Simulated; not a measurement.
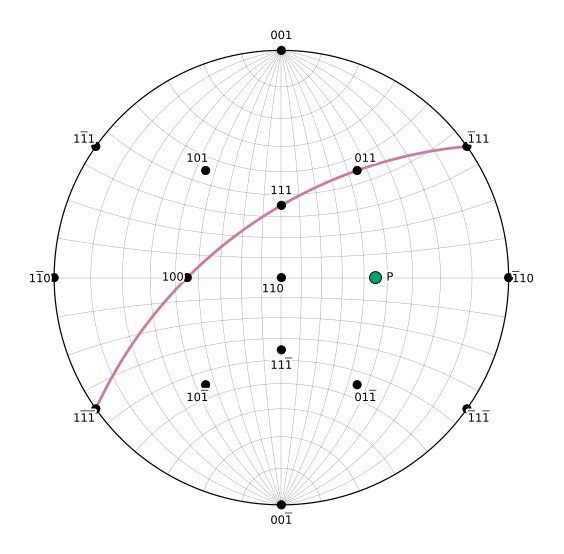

Crystal: Au, coordinates from a relaxation with DFT PBEsol, scalar-relativistic, plane waves, PAW; the starting structure was generated, so it need not be a known form of this composition. Stereographic projection of plane normals (upper hemisphere) centred on (1 1 0). All values are computed from the atomic coordinates in the standard setting (tolerance 0.002 Å).

a = 4.083 Å, b = 4.083 Å, c = 4.083 Å, α = 90.00°, β = 90.00°, γ = 90.00°.

**Index the pole marked P.**

P is (0 1 0), 45.0° from the centre.

**Which zone does the coloured great circle trace?**

The zone [0 1 −1]: its poles satisfy k − l = 0.

**What is the angle between the normals of (0 1 −1) and (0 0 1), and what are their d_hkl = 1/|g|?**

135.0°; d = 2.887 Å and 4.083 Å.

The PBEsol cell relaxation behind this took 81 s (wall time) on one thread (processor not recorded). The program was a development build.
